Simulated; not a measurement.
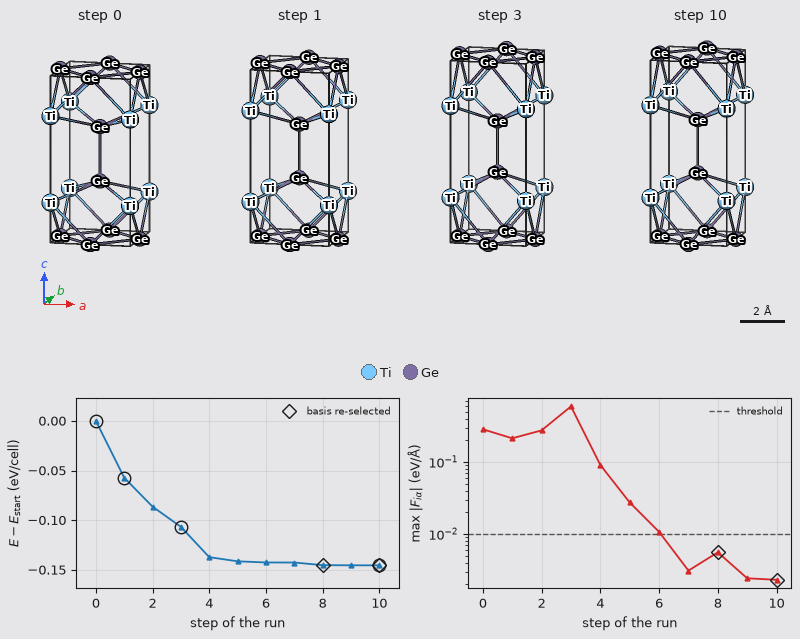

Frames of a relaxation of crystalline TiGe2 (a generated structure, set up in P4/mmm), marked on the history of the run. Style: ball-and-stick. Shown: the cell of the calculation, slightly off an axis.

Level of theory: DFT PBE, scalar-relativistic, plane waves, PAW. Settings: plane-wave cutoff 420 eV; k-point mesh 10 × 10 × 6; occupations gaussian; smearing width 0.1 eV; no spin polarisation; cell and atoms relaxed; force threshold 0.01 eV/Å; at most 80 steps.

Q: Describe the path.

A: The largest moves relative to the cell, 0.15 Å, are those of Ge atoms. Largest moves by element: Ge 0.15 Å, Ti 0.05 Å. The volume changes by −0.1 %, with a = b 3.762 → 3.596 Å (−4.4 %), c 7.798 → 8.527 Å (+9.4 %). Near-neighbour distances that change, for instance: Ge–Ge 2.660 → 2.543 Å, Ge–Ti 2.659 → 2.771 Å, Ge–Ti 2.763 → 2.701 Å, Ge–Ge 2.544 → 2.491 Å. Among the angles between lasting bonds that change: Ti–Ge–Ti 148.6° → 140.6°, Ti–Ge–Ge 105.7° → 109.7°, Ti–Ge–Ti 85.8° → 83.5°. The space group stays P4/mmm (No. 123). The energy falls by 0.145 eV per cell of the calculation in 8 accepted moves (10 points after the start). Largest force component: 0.28 eV/Å at the start, 0.0023 eV/Å at the end. The pressure goes from −0.41 to −0.01 GPa. The SCF was repeated twice at an unchanged geometry on a basis and grid sized afresh for the cell, which shifted the energy by 2.7 meV per cell of the calculation at most. The run took 5.8 min on 1 thread of Arm Neoverse V2, on a shared host, peak memory 0.6 GiB. Energy changes below include the shifts from bases selected anew. From step 0 to 1: Ge atoms move most (0.07 Å), volume +0.8 %, energy −57.2 meV per cell of the calculation. From step 1 to 3: Ge atoms move most (0.12 Å), volume −2.5 %, energy −49.5 meV per cell of the calculation. From step 3 to 10: Ge atoms move most (0.05 Å), volume +1.8 %, energy −38.8 meV per cell of the calculation.

| step | E − E(0), meV/atom | largest force component, eV/Å | pressure, GPa | volume, Å³/atom | note |
| --- | --- | --- | --- | --- | --- |
| 0 | 0.00 | 0.2845 | -0.41 | 18.392 |  |
| 1 | -9.54 | 0.2131 | -0.47 | 18.530 |  |
| 2 | -14.40 | 0.2744 | 1.17 | 18.149 |  |
| 3 | -17.79 | 0.5906 | 1.82 | 18.059 |  |
| 4 | -22.87 | 0.0908 | 0.10 | 18.327 |  |
| 5 | -23.57 | 0.0274 | -0.11 | 18.403 |  |
| 6 | -23.77 | 0.0107 | -0.03 | 18.365 |  |
| 7 | -23.77 | 0.0031 | 0.03 | 18.349 |  |
| 8 | -24.22 | 0.0056 | 0.11 | 18.349 | same geometry, new basis |
| 9 | -24.24 | 0.0024 | -0.01 | 18.383 |  |
| 10 | -24.25 | 0.0023 | -0.01 | 18.383 | same geometry, new basis |
